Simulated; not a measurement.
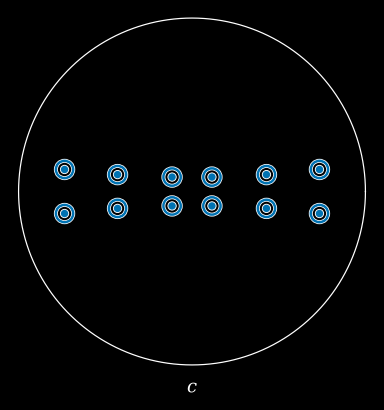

Stereographic projection: filled dots lie in the upper hemisphere, open rings in the lower. The b axis points at the viewer. The poles are all faces of one general form. Computed from the symmetry operations of a computed or model structure of composition AlP, which need not be its known form.

Question: Identify the point group and its elements.

Answer: 6/mmm (D6h), order 24, hexagonal system: one sixfold axis, six twofold axes, seven mirror planes, an inversion centre.

Question: Which physical properties does it allow?

Answer: It is centrosymmetric, so neither piezoelectric nor pyroelectric; it is not chiral.

Time and hardware: the PBE relaxation behind this (4 atoms in its input) took 83 s (wall time) on 2 threads (processor not recorded). The program was a development build.
